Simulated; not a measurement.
## Run report: Ta, geometry relaxation (part 1 of 2)

- system: Ta (2 atoms in the cell)
- method: DFT, PBE, PAW with the program's default frozen-core files, scalar-relativistic, no spin polarisation

Its volume is 0.68 times that of the source entry. It belongs to a series of runs on one base structure; here: shape and atoms relaxed at 0.68 of the volume.

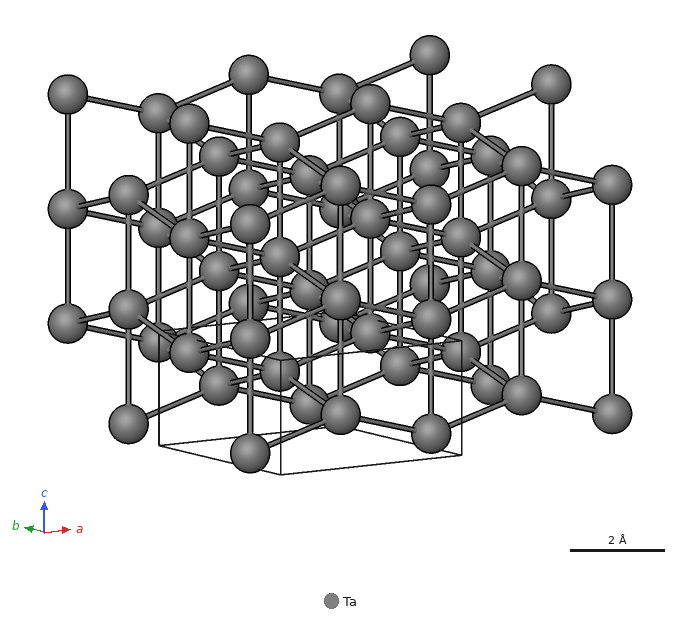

*The starting structure (ball-and-stick view of the cell 2 times as large as that of the calculation, set on its symmetry axes, repeated 2 × 2 × 3, seen at an oblique angle).*

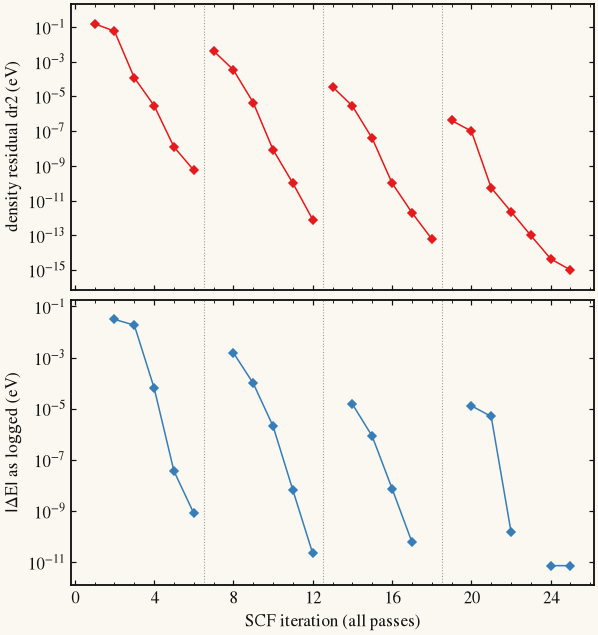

*Convergence of the self-consistent field: density residual dr2 and size of the energy change against the SCF iteration. The dotted lines part the SCF passes of the relaxation: geometry steps, rejected trials and re-solves on a re-selected basis.*

The passes take 6, 6, 6 and 7 iterations.

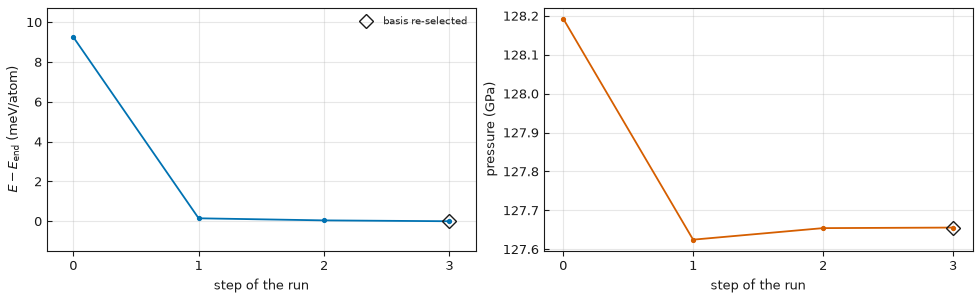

*Progress of the relaxation, step by step (the first geometry is step 0 here and step 1 in the log).*

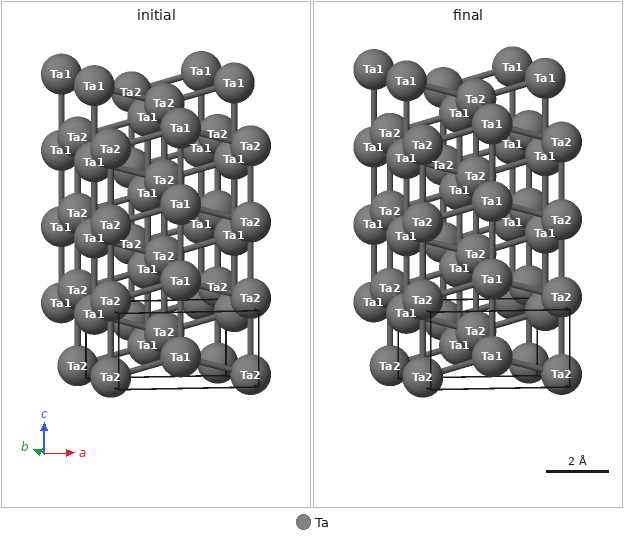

*Before (left) and after (right) the relaxation, at one scale (ball-and-stick view of the cell 2 times as large as that of the calculation, set on its symmetry axes, repeated 1 × 2 × 4, seen at an oblique angle).*

No atom moves by more than 0.005 Å relative to the cell. The drawn cell changes at constant volume: a = b 4.651 → 4.614 Å (−0.8 %), c 2.475 → 2.515 Å (+1.6 %). Among the contacts that change: Ta1–Ta1 2.475 → 2.515 Å, Ta1–Ta2 2.406 → 2.391 Å. The space group stays I4_1/amd (No. 141). Over 2 geometry steps the energy falls by 9.2 meV per atom. All forces vanish by symmetry, so only the cell relaxes. Pressure: 128.19 GPa at the start and 127.66 GPa at the end. A last SCF at the same geometry on a re-selected plane-wave basis shifts the energy by next to nothing (0.0 meV per atom). (Atoms are counted from 1 in the order of the input.)

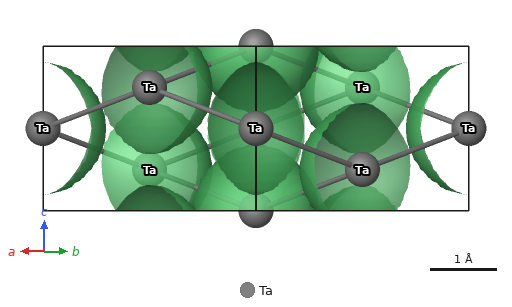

*Isosurface of the valence pseudo-density at 0.8 e/Å³ (green), seen along [110]. Sticks mark near contacts. The outline is the cell set on symmetry axes.*

At this value the density breaks into separate islands; it holds about 70 % of the electrons treated as valence (semicore included). It is pinched off along the Ta–Ta (2.39 Å) and Ta–Ta (2.52 Å) contacts. On the grid the lowest density along these lines, outside the cores, is 0.67 e/Å³ (Ta–Ta, 2.39 Å) and 0.55 e/Å³ (Ta–Ta, 2.52 Å). The fields are those of the smooth PAW valence density.

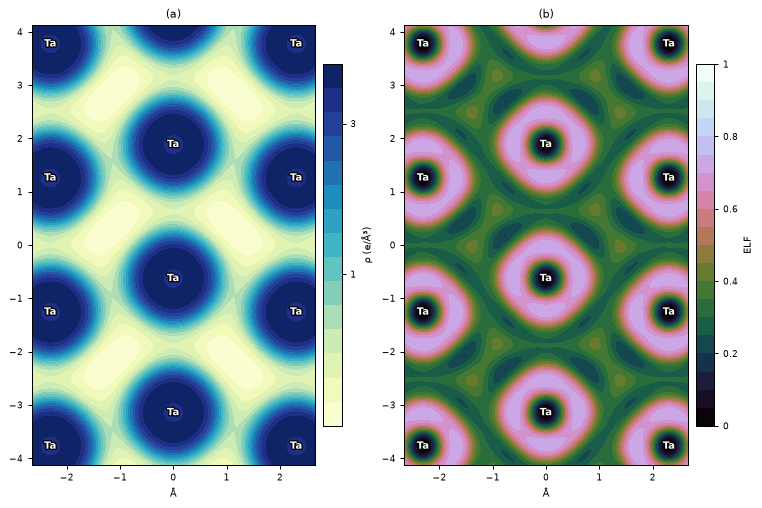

*(a) valence electron density; (b) electron localisation function on the (100) plane of the conventional cell.*

The section cuts through Ta sites. Ta–Ta (2.39 Å): ρ at the midpoint is about 0.67 e/Å³; the ELF is about 0.30 at the midpoint (no localised pair between them). Ta–Ta (2.52 Å): ρ is about 0.55 e/Å³ halfway; the ELF is about 0.30 at the midpoint (no shared electron pair). Away from the nuclei the density in this plane falls to 0.33 e/Å³ at its lowest. The strong features right at Ta lie inside the PAW spheres (semicore, d or f shells) and say nothing about bonding.

These pictures come from the run below.

Input file:
```yaml
crystal:
  lattice:
    - [-2.3253190248, 2.3253190248, 1.2377451504]
    - [2.3253190248, -2.3253190248, 1.2377451504]
    - [2.3253190248, 2.3253190248, -1.2377451504]
  atoms:
    - { symbol: Ta, position: [-0.375, -0.125, -0.25] }
    - { symbol: Ta, position: [0.375, 0.125, 0.25] }
kpoints:
  mp_grid: { grid: [17, 17, 17] }
scf:
  occupations: { method: fermi_dirac, width: 0.1 }
hamiltonian:
  xc: pbe
  pseudopotentials: { kind: paw }
output:
  forces: true
  stress: true
  write_density: true
  write_potential: true
  elf: true
  volumetric_format: npy
relax:
  f_tol: 0.005
  max_steps: 30
  cell: { stress_tol: 0.23, fix: [volume] }
```

Command:
```bash
dft run input.yaml --threads 1 --pin off --max-ram 2048MiB --backend cpu --events-out ev --progress --plain --runs-dir out
```

The program's output:
```
Engine: dft, x86_64-unknown-linux-gnu
Pseudopotentials: kind: paw
Pseudopotential: Ta, paw, valence charge 13, recommended cutoff 420 eV (normal), Ta.paw
Functional definition: PBE
  parameter kappa = 0.804
  parameter beta = 0.06672455060314922
  exchange = pbe_x(kappa = kappa, mu = beta*pi^2/3)
  correlation = pbe_c(beta = beta)
Crystal: 2 atoms, lattice volume = 26.770 Å³
Basis set: ecut = 420 eV, 509 PW (Γ), exchange–correlation on 48×48×48 points (8 copies of the dense FFT grid, shifted against one another)
Bands: 17, of which v1, the nominal top of the filled ones, is band 13 counted from 1 (12 counted from 0)
Symmetry: 16 space group operations
Space group: I41/amd (ITA 141), of the structure as read, at distance tolerance 3.0e-5 Å
k-points: 405 of 4913
Non-local potential: Ta, projectors of the file, l = 0: 3, l = 1: 2, l = 2: 2, l = 3: 1
PAW form: soft (Blöchl's): semilocal exchange-correlation on the pseudo side does not see the compensation charge
PAW one-centre angular grid: Ta, 590 points (default); XC on 64 Gauss nodes
Initial density: superposition of atomic densities (neutral atoms: chi_scale 0, normalization atom), corrected by the library's trained network
Initial wavefunctions: pseudopotential atomic-orbital guess
Functional: x = pbe(κ = 0.804, μ = 0.2195149727645171), c = pbe(β = 0.06672455060314922)
SCF iter   1: F=—  HF=-19859.379752 eV  |F-HF|=—  |Δ(HF+E_count)|=         —  Δρ=3.26e-2  dr2=1.52e-1  ethr=1.77e-3  ⟨swp⟩=5.4  Hψ=34473  notcnv=0
preconditioner: auto → none  [metal: Δε(μ)=0.003 eV  Ē_g=6.441 eV  σ=0.100 eV  W_gap=0.01  n_scr=8 (ndim 8)  ℏωp=22.7 eV  f_vac=0.000  D(μ)=1.63/eV (n_scr^D=16)  sad-step TF]
SCF iter   2: F=—  HF=-19859.348464 eV  |F-HF|=—  |Δ(HF+E_count)|=   3.13e-2  Δρ=1.93e-2  dr2=5.72e-2  ethr=5.86e-4  ⟨swp⟩=1.0  Hψ=10125  notcnv=0
SCF iter   3: F=—  HF=-19859.329778 eV  |F-HF|=—  |Δ(HF+E_count)|=   1.87e-2  Δρ=9.99e-4  dr2=1.20e-4  ethr=2.20e-4  ⟨swp⟩=2.1  Hψ=8992  notcnv=0
SCF iter   4: F=—  HF=-19859.329713 eV  |F-HF|=—  |Δ(HF+E_count)|=   6.51e-5  Δρ=1.48e-4  dr2=2.97e-6  ethr=4.62e-7  ⟨swp⟩=2.1  Hψ=11587  notcnv=0
SCF iter   5: F=—  HF=-19859.329713 eV  |F-HF|=—  |Δ(HF+E_count)|=   3.65e-8  Δρ=9.16e-6  dr2=1.25e-8  ethr=1.14e-8  ⟨swp⟩=2.6  Hψ=12444  notcnv=0
SCF iter   6: F=-19859.329713 eV  HF=-19859.329713 eV  |F-HF|=1.31e-10  |Δ(HF+E_count)|=  8.15e-10  Δρ=2.45e-6  dr2=5.69e-10  ethr=4.80e-11  ⟨swp⟩=5.9  Hψ=40419  notcnv=0
SCF 1 converged in 6 iterations: F = -19859.329713 eV  dr2 = 5.69e-10
  greatest PAW one-centre occupation: 1.000 electrons in one spin orbital (limit 2), on the Ta atom at site 1 (counted from 0), in its partial waves of l = 0
relax step   1: F+E_penalty+E_count = -19859.32971321 eV  Δ(F+E_penalty+E_count) = +0.000e0 eV  max|allowed force component| = 0.000e0 eV/Å  Δτ_max = 0.0000 Å  P = +128.193 GPa  Ω = 26.770 Å³  fix = [volume]  reactions: volume +128.193 GPa  (6 SCF iters, dr2 threshold 1.00e-7 eV, accepted)
Basis set: ecut = 420 eV, 533 PW (Γ), exchange–correlation on 48×48×48 points (8 copies of the dense FFT grid, shifted against one another)
Initial density: handed on by an earlier stage of this run
Initial wavefunctions: those handed on with the density
iter 1 solved again at ethr=1.63e-5 eV; its pass at ethr=3.10e-3 eV (dr2=4.24e-3 eV) is discarded
SCF iter   1: F=—  HF=-19859.349576 eV  |F-HF|=—  |Δ(HF+E_count)|=         —  Δρ=4.11e-3  dr2=4.18e-3  ethr=1.63e-5  ⟨swp⟩=1.5  Hψ=46910  notcnv=0
preconditioner: auto → none  [metal: Δε(μ)=0.004 eV  Ē_g=6.487 eV  σ=0.100 eV  W_gap=0.01  n_scr=4 (ndim 8)  ℏωp=22.7 eV  f_vac=0.000  D(μ)=1.59/eV (n_scr^D=16)]
SCF iter   2: F=—  HF=-19859.348035 eV  |F-HF|=—  |Δ(HF+E_count)|=   1.54e-3  Δρ=1.39e-3  dr2=3.37e-4  ethr=1.61e-5  ⟨swp⟩=2.4  Hψ=9834  notcnv=0
SCF iter   3: F=—  HF=-19859.347936 eV  |F-HF|=—  |Δ(HF+E_count)|=   9.84e-5  Δρ=2.69e-4  dr2=4.42e-6  ethr=1.29e-6  ⟨swp⟩=2.5  Hψ=10313  notcnv=0
SCF iter   4: F=—  HF=-19859.347934 eV  |F-HF|=—  |Δ(HF+E_count)|=   2.07e-6  Δρ=1.12e-5  dr2=8.52e-9  ethr=1.70e-8  ⟨swp⟩=2.5  Hψ=12274  notcnv=0
iter 5 did not close the SCF: its close was put off for the readings that it lacked (scf_convergence_deferred on its scf_iter line)
SCF iter   5: F=-19859.347934 eV  HF=-19859.347934 eV  |F-HF|=0.00e0  |Δ(HF+E_count)|=   6.47e-9  Δρ=9.63e-7  dr2=1.01e-10  ethr=3.28e-11  ⟨swp⟩=2.5  Hψ=9421  notcnv=0
SCF iter   6: F=-19859.347934 eV  HF=-19859.347934 eV  |F-HF|=7.28e-12  |Δ(HF+E_count)|=  2.18e-11  Δρ=6.23e-8  dr2=8.17e-13  ethr=1.00e-12  ⟨swp⟩=5.0  Hψ=32908  notcnv=0
SCF 2 converged in 6 iterations: F = -19859.347934 eV  dr2 = 8.17e-13
relax step   2: F+E_penalty+E_count = -19859.34793409 eV  Δ(F+E_penalty+E_count) = -1.822e-2 eV  max|allowed force component| = 6.939e-18 eV/Å  Δτ_max = 0.0000 Å  P = +127.625 GPa  Ω = 26.770 Å³  energy of the carried Pulay correction = -3.268e-5 eV  fix = [volume]  reactions: volume +127.625 GPa  (6 SCF iters, dr2 threshold 2.00e-7 eV, accepted)
iter 1 solved again at ethr=7.35e-8 eV; its pass at ethr=3.10e-3 eV (dr2=1.91e-5 eV) is discarded
```

Timing: the run behind this (2 atoms in its input) took 35 s (wall time) on one thread of Intel Xeon Platinum 8488C (Sapphire Rapids), with a peak memory of 0.51 GiB. The host was shared, and the program was a development build.
